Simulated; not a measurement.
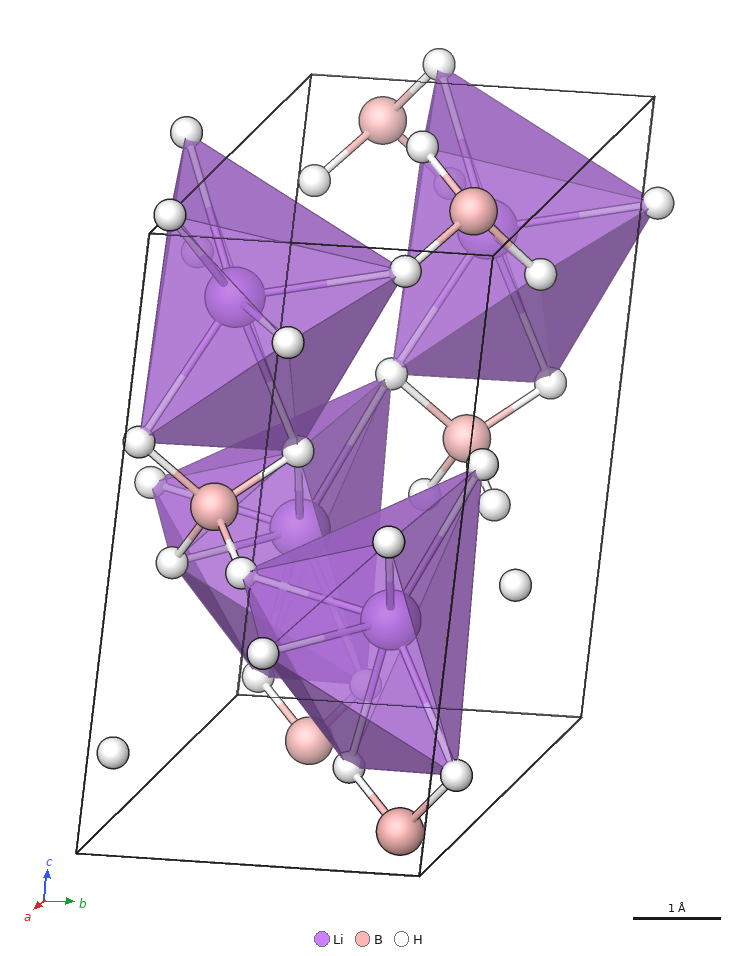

Crystal structure, polyhedral style, seen slightly off an axis. The parallelepiped is the conventional unit cell. Some atoms of the next cells are drawn as well.

LiBH₄, space group Cc (No. 9), a = 7.488 Å, b = 4.112 Å, c = 7.398 Å, α = 90.00°, β = 117.37°, γ = 90.00°. Origin of the cell: a structure type filled with these elements by a generator (whether the compound takes this form wasn't checked). Earlier steps of the study may have refined or changed the cell and positions. It went into a calculation with the program.

This one geometry was computed with an electronic-structure code (DFT, plane waves, PAW) at three levels of theory: LDA, r2SCAN and PBE.

Q: Which level gives the highest pressure at this volume, and what does that say about its equilibrium volume?

A: Highest: PBE (0.0 GPa), which points to the largest equilibrium volume. Lowest, with the smallest volume: LDA (-1.9 GPa). Levels within 0.5 GPa of each other can't be told apart.

Q: How does the band gap change with the level of theory?

A: LDA: a gap of 6.04 eV, indirect; PBE: a gap of 6.48 eV, indirect; r2SCAN: a gap of 7.00 eV, indirect.

Q: Collect the results in a table.

A:
| level | cutoff (eV) | k-mesh of the run's cell | gap (eV) | pressure (GPa) |
| --- | --- | --- | --- | --- |
| LDA | 420 | 6×6×4 | 6.04 | -1.9 |
| r2SCAN | 500 | 6×6×4 | 7.00 | -1.1 |
| PBE | 420 | 6×6×4 | 6.48 | 0.0 |

Gaps are taken on the k-mesh, the band path or extra points of each run.

Wall time of the runs with 12 atoms in the input: LDA single point, 17 s; PBE single point, 18 s; r2SCAN single point, 33 s. They ran on 4 threads of Arm Neoverse V2. Launch command: `dft run input.yaml --threads 4 --pin off --max-ram 8192MiB --backend cpu --events-out ev --progress --plain --runs-dir out`. Each time covers all that its run computed. The hosts were shared, and the program was a development build.
